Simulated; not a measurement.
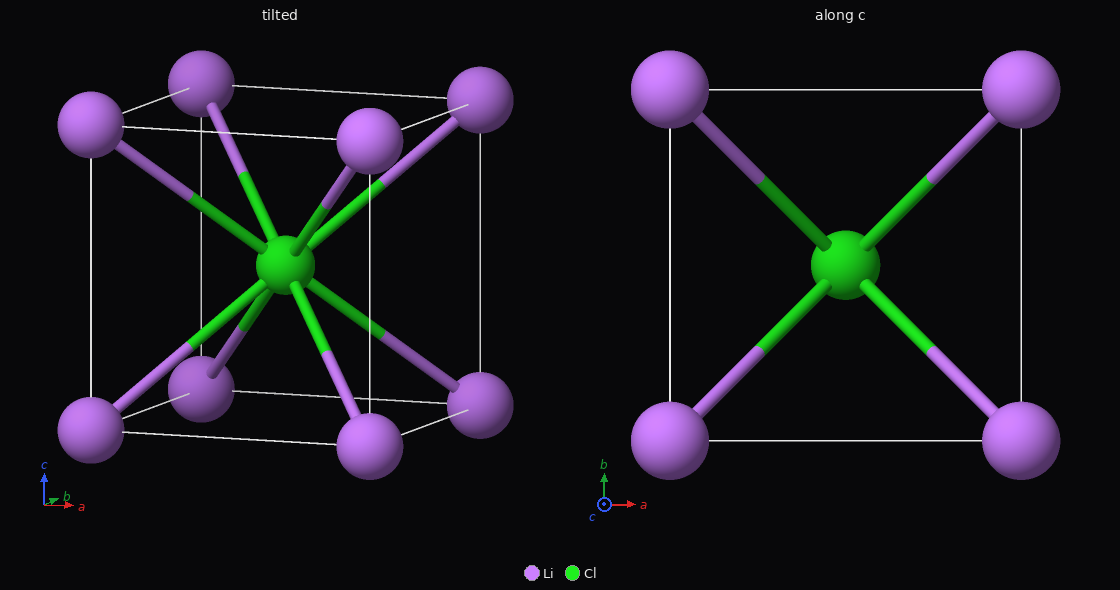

A ball-and-stick picture of a crystal structure, seen slightly off an axis and along the c axis. The unit cell is outlined; an atom on or near a face, edge or corner is repeated at each equivalent position.

LiCl, a = 3.271 Å, b = 3.271 Å, c = 3.367 Å, α = 90.00°, β = 90.00°, γ = 90.00°. Strictly the space group is P4/mmm (No. 123, within 0.01 Å). It is a distorted form of a primitive cubic structure, space group Pm-3m (No. 221) within 0.25 Å: caesium chloride (CsCl, B2) type. The cell started as a structure type filled with these elements by a generator (whether the compound takes this form wasn't checked). The cell was then strained or its atoms displaced on purpose. It was run through an electronic-structure code as a DFT input.

This one geometry was computed with an electronic-structure code (DFT, plane waves, PAW) at three levels of theory: r2SCAN, PBE and HSE06. It was relaxed with r2SCAN and then strained.

How does the band gap change with the level of theory?

Answer. PBE: a gap of 4.22 eV, indirect; r2SCAN: a gap of 5.04 eV, indirect; HSE06: a gap of 5.47 eV, indirect.

Collect the results in a table.

Answer.
| level | cutoff (eV) | k-mesh of the run's cell | gap (eV) | pressure (GPa) |
| --- | --- | --- | --- | --- |
| r2SCAN | 500 | 8×8×8 | 5.04 | -0.9 |
| PBE | 420 | 8×8×8 | 4.22 | -0.6 |
| HSE06 | 420 | 6×6×6 | 5.47 | -1.0 |

Gaps are taken on the k-mesh, the band path or extra points of each run.

Wall times with 2 atoms in the input: PBE single point, 1.9 s; r2SCAN single point, 3.2 s; HSE06 single point, 60 s. They ran on 4 threads (processor not recorded). Launch command: `dft run input.yaml --threads 4 --pin off --max-ram 3686MiB --backend cpu --events-out ev --progress --plain --runs-dir out`. This isn't a like-for-like benchmark. The program was a development build.
